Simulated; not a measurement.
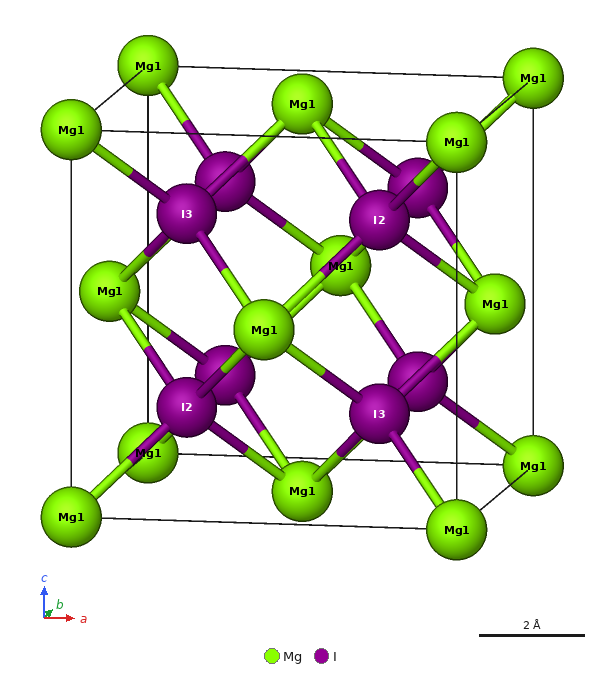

This is crystalline MgI₂ (built on the fluorite type) at its r2SCAN-relaxed geometry. The picture is a ball-and-stick view of the conventional cell (4 times the calculation's cell), seen slightly off an axis. Lengths and directions refer to the drawn axes.

Level of theory: DFT, PBE, plane waves, PAW. Settings: plane-wave cutoff 420 eV; k-point mesh 6 × 6 × 6; occupations fermi dirac; smearing width 0.02 eV; no spin polarisation.

Now this is done to it. The cell is strained by −3.0 % along [1 1 1] and none across it (volume −3.0 %). The atoms were relaxed with r2SCAN under that strain, and this is a single point on that geometry.

Input file:
```yaml
crystal:
  lattice:
    - [-0.0751144117, 3.6806061742, 3.6806061742]
    - [3.6806061742, -0.0751144117, 3.6806061742]
    - [3.6806061742, 3.6806061742, -0.0751144117]
  atoms:
    - { symbol: Mg, position: [0.0, 0.0, 0.0] }
    - { symbol: I, position: [0.249310803, 0.249310803, 0.249310803] }
    - { symbol: I, position: [0.750689197, 0.750689197, 0.750689197] }
kpoints:
  mp_grid: { grid: [6, 6, 6] }
  band_path:
    path:
      - [0.0, 0.0, 0.0]
      - [0.5, 0.0, 0.5]
      - [0.625, 0.25, 0.625]
      - [0.375, 0.375, 0.75]
      - [0.5, 0.5, 0.5]
      - [0.5, 0.25, 0.75]
      - [0.0, 0.5, 0.5]
    npoints: 1
hamiltonian:
  xc: pbe
scf:
  occupations: { method: fermi_dirac, width: 0.02 }
  n_extra_bands: 4
output:
  forces: true
  stress: true
  eigenvalues: true
```

Launched with:
```bash
dft run input.yaml --threads 2 --pin off --max-ram 2211MiB --backend cpu --events-out ev --progress --plain --runs-dir out
```

Q: Predict the response.

A: Among the bonded contacts that change: I–Mg 3.253 → 3.146 to 3.245 Å. The space group (tolerance 0.01 Å) goes from Fm-3m (No. 225) to R-3m (No. 166). Energy change: +2.3 meV per atom. Pressure: 0.2 GPa before, 1.2 GPa after. The principal stresses (compression positive) are 0.6 GPa along [1 1 1] and 1.5 GPa across it. The forces stay under 0.01 eV/Å.

Drawn alike, the variant:

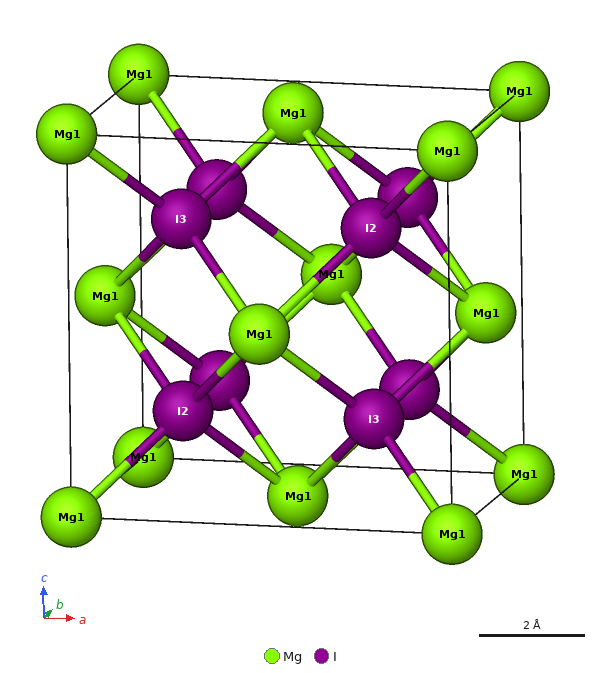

Of two timed runs behind this (PBE single point; inputs of 3 atoms), the shorter took 1.8 s of wall time and the longer 3 s, on 2 threads of Arm Neoverse V2. The hosts were shared with other jobs. The program was a development build.
